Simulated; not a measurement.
## Electronic structure of CoRe in real space

Input

```
crystal:
  lattice:
    - [1.8237731796, 1.8237731796, 3.6982957988]
    - [5.5220689785, 5.5220689785, 3.6475463593]
    - [7.3965915977, 3.6475463593, 3.6475463593]
  atoms:
    - { symbol: Co, position: [1.0, 0.0, 1.0], spin: 2.0 }
    - { symbol: Re, position: [0.5, 0.5, 0.0] }
    - { symbol: Co, position: [1.0, 0.0, 0.5], spin: -2.0 }
    - { symbol: Re, position: [0.5, 0.5, 0.5] }
basis:
  ecutwfc: 420
kpoints:
  mp_grid: { grid: [18, 18, 9] }
hamiltonian:
  xc: pbe
scf:
  occupations: { method: gaussian, width: 0.1 }
  lower_state_search: "off"
output:
  forces: true
  stress: true
  eigenvalues: true
  populations: true
  write_density: true
  write_potential: true
  elf: true
  volumetric_format: npy
magnetization:
  spin_polarized: true
```

Run with:

```sh
dft run input.yaml --threads 1 --pin off --max-ram 2560MiB --backend cpu --events-out ev --progress --plain --runs-dir out
```

Below, planes, directions and counts refer to the cell of the magnetic structure (a = 4.51 Å, b = 2.65 Å, c = 4.59 Å, α = 90.00°, β = 109.84°, γ = 90.00°).

Space group R-3m (the run itself found P2/m); started from the CuPt (L1_1) prototype, which need not be the ambient phase; spin-polarised.

All numbers below come from an electronic-structure code, DFT PBE, scalar-relativistic, plane waves, PAW.

Core electrons are frozen (PAW), and the valence fields are smoothed inside the atomic spheres.

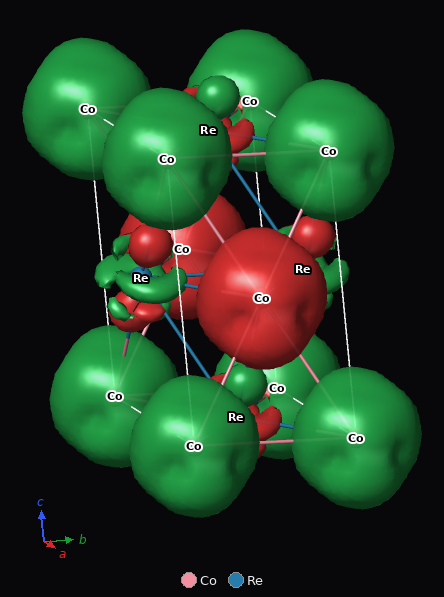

Figure 1. Isosurfaces of the spin density at +0.008 (green) and −0.008 e/Å³ (red), seen slightly off an axis. Sticks mark near contacts.

> Which atoms carry the moments, and with what signs?

The largest spin moments sit on Co: +0.4 μB and −0.4 μB in one cell of 4 atoms: antiferromagnetic in this solution, which needn't be the ground state, with some nearest magnetic neighbours parallel and some opposed. The cell of the calculation (4 atoms) carries 0.0 μB of net spin moment.

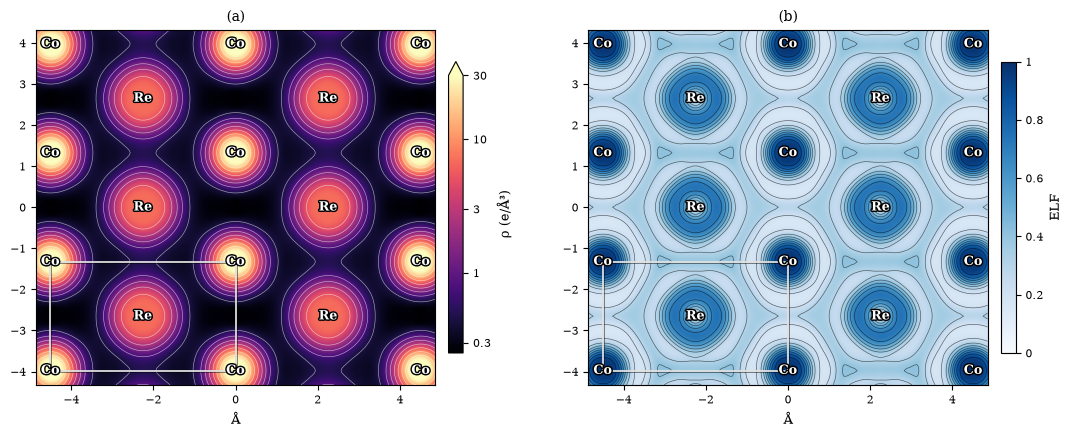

Figure 2. (a) valence charge density (pseudo); (b) ELF on the (001) plane of the cell of the magnetic structure.

> Describe what can be read from this map.

The section cuts through Co and Re sites.
Co–Re (2.62 Å): ρ is about 0.4 e/Å³ halfway; the ELF is about 0.35 at the midpoint.
Co–Co (2.65 Å): the density is about 0.26 e/Å³ at the midpoint; the ELF is about 0.30 at the midpoint; no shared electron pair shows on this line.
Re–Re (2.65 Å): the density is about 0.51 e/Å³ at the midpoint; the ELF is about 0.40 at the midpoint.
Between the atoms the lowest density in this plane is 0.25 e/Å³.
The features right at Co and Re lie inside the PAW spheres, where the map follows smoothed inner orbitals and isn't to be read closely.

> Does the calculation give a band gap?

It is metallic or semimetallic at this level of theory: no gap opens.

Time and hardware: the PBE single point behind this (4 atoms in its input) needed 5.5 min on one thread of Arm Neoverse V1, with a peak memory of 1.9 GiB. The host was shared, and the program was a development build.
